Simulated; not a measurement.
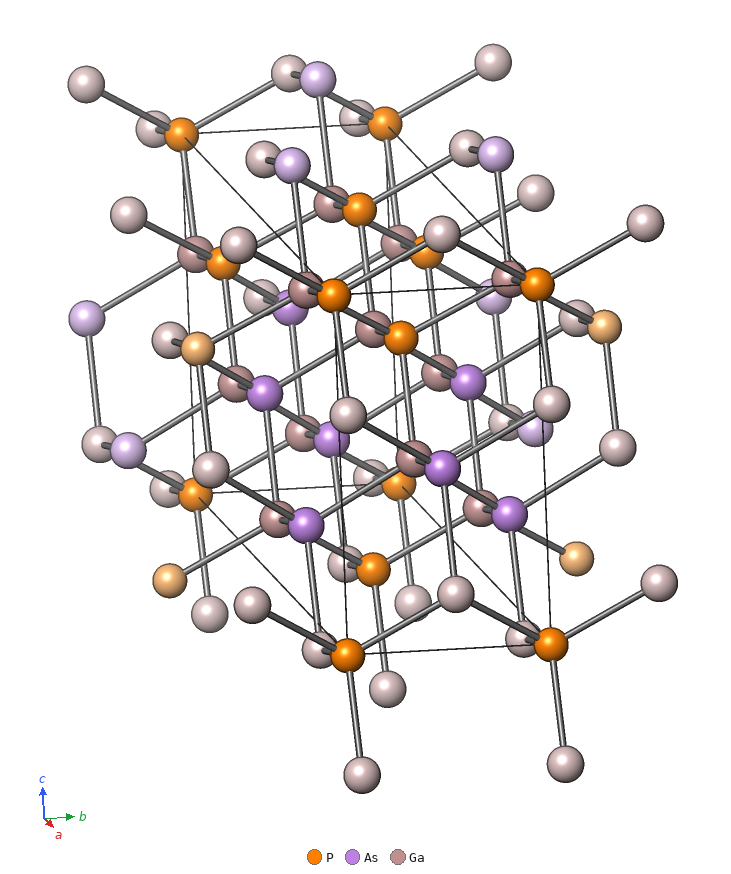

An orthographic ball-and-stick view of the structure, slightly off an axis. The conventional unit cell is outlined; an atom on or near a face, edge or corner is repeated at each equivalent position. Bonds that leave the box are completed with the atoms at their other ends, in fainter colours.

Ga$_{2}$AsP, space group Cm (No. 8), a = 13.028 Å, b = 3.931 Å, c = 6.805 Å, α = 90.00°, β = 100.05°, γ = 90.00°. The structure was taken from a structure type filled with these elements by a generator (whether the compound takes this form wasn't checked). Earlier steps of the study, as a rule a relaxation of our own, may have changed the cell and positions, so they can lie some per cent off the listed ones. It was run through an electronic-structure code as a DFT input.

This one geometry was computed with an electronic-structure code (DFT, plane waves, PAW) at five levels of theory: HSE06, r2SCAN, PBE with spin-orbit coupling, PBE and PBE0. It was relaxed beforehand with r2SCAN.

### Which level gives the highest pressure at this volume, and what does that say about its equilibrium volume?

Highest: PBE with spin-orbit coupling (2.6 GPa) and PBE (2.6 GPa), which points to the largest equilibrium volume. Lowest, with the smallest volume: r2SCAN (0.0 GPa) and PBE0 (0.4 GPa). Levels within 0.5 GPa of each other can't be told apart.

### How does the band gap change with the level of theory?

PBE with spin-orbit coupling: a gap of 1.03 eV, direct; PBE: a gap of 1.09 eV, direct; r2SCAN: a gap of 1.61 eV, direct; HSE06: a gap of 2.04 eV, direct; PBE0: a gap of 2.68 eV, direct.

### Collect the results in a table.

| level | cutoff (eV) | k-mesh of the run's cell | gap (eV) | pressure (GPa) |
| --- | --- | --- | --- | --- |
| HSE06 | 420 | 4×4×2 | 2.04 | 0.6 |
| r2SCAN | 500 | 8×8×4 | 1.61 | 0.0 |
| PBE with spin-orbit coupling | 420 | 8×8×4 | 1.03 | 2.6 |
| PBE | 420 | 8×8×4 | 1.09 | 2.6 |
| PBE0 | 420 | 4×4×2 | 2.68 | 0.4 |

Gaps are taken on the k-mesh, the band path or extra points of each run.

Time and hardware: 5 timed runs behind this (inputs of 8 atoms) needed 43 s to 3.4 min of wall time each (median 3.1 min), on 4 threads of Arm Neoverse V2. For example: PBE band structure, 43 s; r2SCAN single point, 49 s; PBE0 single point, 3.1 min; HSE06 single point, 3.2 min. Launch command: `dft run input.yaml --threads 4 --pin off --max-ram 6451MiB --backend cpu --events-out ev --progress --plain --runs-dir out`. The times give a sense of scale, and aren't a controlled comparison. The hosts were shared, and the program was a development build.
